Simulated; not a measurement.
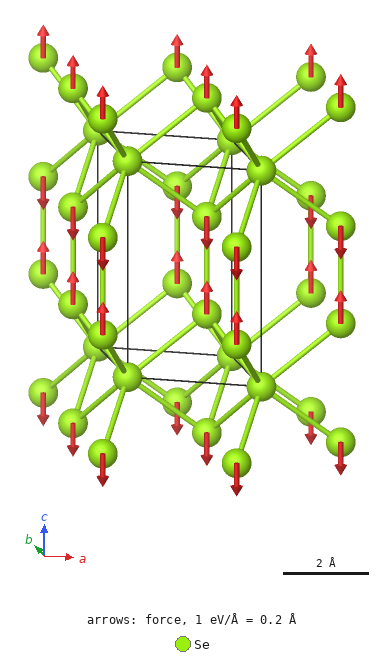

Starting geometry of solid Se (a generated structure, set up in P-6m2) (coarse preliminary run) with the computed forces as red arrows. The picture is a ball-and-stick view of the cell of the calculation, seen slightly off an axis.

Theory: DFT PBE, scalar-relativistic, plane waves, PAW. Set-up: plane-wave cutoff 420 eV; k-point mesh 6 × 6 × 4; occupations gaussian; smearing width 0.1 eV; no spin polarisation; cell and atoms relaxed; force threshold 0.04 eV/Å; at most 70 steps.

Q: Is this structure relaxed? If not, where do the atoms go?

A: It isn't relaxed: the largest force vector, on Se atoms, is 4.07 eV/Å. The atoms end up moving mostly along the starting forces (cosine between the two patterns 1.00). The largest moves relative to the cell, 0.18 Å, are those of Se atoms. The volume changes by +51.7 %, with a = b 3.332 → 3.823 Å (+14.7 %), c 5.253 → 6.056 Å (+15.3 %). Some distances before and after: Se–Se 2.890 → 3.683 Å, Se–Se 3.332 → 3.823 Å, Se–Se 2.406 → 2.875 Å, Se–Se 2.364 → 2.373 Å. Bond angles that change, for instance: Se–Se–Se 73.8° → 79.7°, Se–Se–Se 87.7° → 83.4°, Se–Se–Se 126.9° → 129.8°. The space group stays P-6m2 (No. 187). Over 7 accepted moves (9 points after the start) the energy falls by 1216 meV per atom. The largest force component goes from 4.1 to 0.006 eV/Å. The pressure goes from 58.07 to 0.24 GPa. The SCF was repeated twice at an unchanged geometry on a basis and grid sized afresh for the cell, which shifted the energy by 7.0 meV per atom at most. The run took 34 s on 1 thread of Arm Neoverse V1, on a shared host, peak memory 0.32 GiB.
